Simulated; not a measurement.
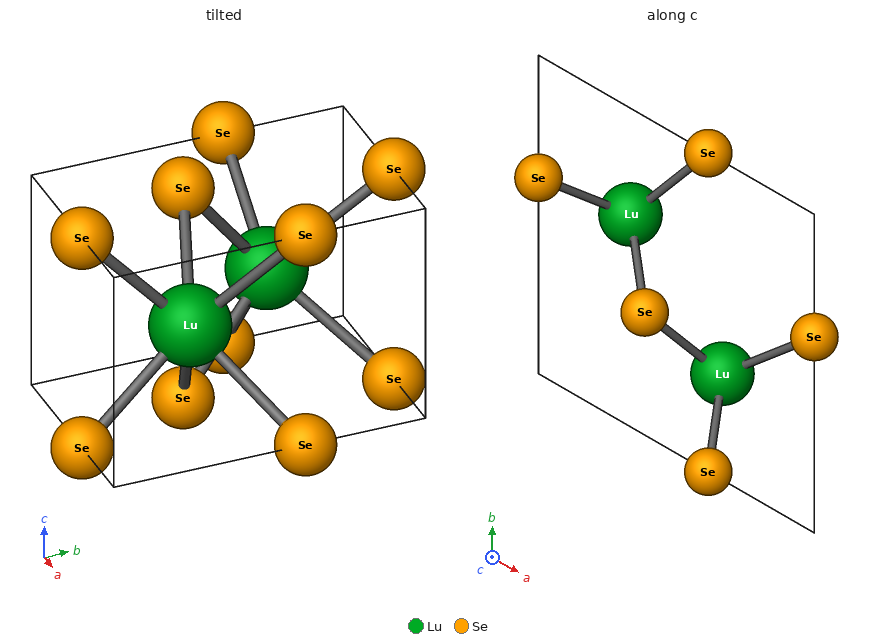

The figure gives a ball-and-stick picture of the atoms, viewed slightly off an axis and along the c axis. Lines trace the edges of the conventional unit cell. Cell: a = 6.96 Å, b = 6.96 Å, c = 3.63 Å, α = 90.00°, β = 90.00°, γ = 120.00°.

Starting structure: a structure type filled with these elements by a generator (whether the compound takes this form wasn't checked). Earlier steps of the study may have refined or changed the cell and positions. A calculation with the program used it as input.

What structure is drawn here?

The solid is Lu₂Se₃. It is primitive hexagonal, space group P-62m (No. 189). Cell content 2 Lu, 3 Se; Z = 1. Lu is linked to six Se in a trigonal prismatic arrangement at about 2.8 Å. About every Se there are four Lu at about 2.8 Å. The bonds build a three-dimensional framework.

Method used: DFT PBE, scalar-relativistic, plane waves, PAW. It ran with an energy cutoff of 420 eV, k-points on a 6×6×8 grid, Gaussian smearing of 0.02 eV, no spin polarisation.

Is it conducting or gapped at this level?

A semiconductor at this level, with a gap of 1.23 eV, indirect.

Give the Bader charge of each element.

Lu +1.82 e; Se -1.21 e.

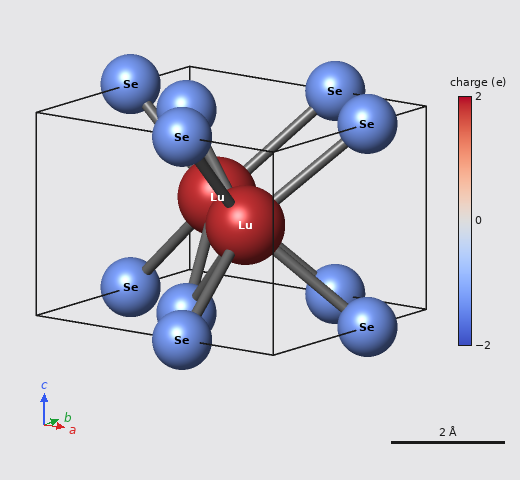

The atoms coloured by those charges. The run's cell of 5 atoms is drawn.

Does the calculation find this structure at rest?

Yes. All forces vanish to within 0.01 eV/Å. The pressure is 0.0 GPa, close to zero.

Time and hardware: the PBE single point behind this (5 atoms in its input) took 2.4 min of wall time on one thread of Intel Xeon Platinum 8375C (Ice Lake), with a peak memory of 0.94 GiB. The command was `dft run input.yaml --threads 1 --pin off --max-ram 2560MiB --backend cpu --events-out ev --progress --plain --runs-dir out`. The host was shared, and the program was a development build.
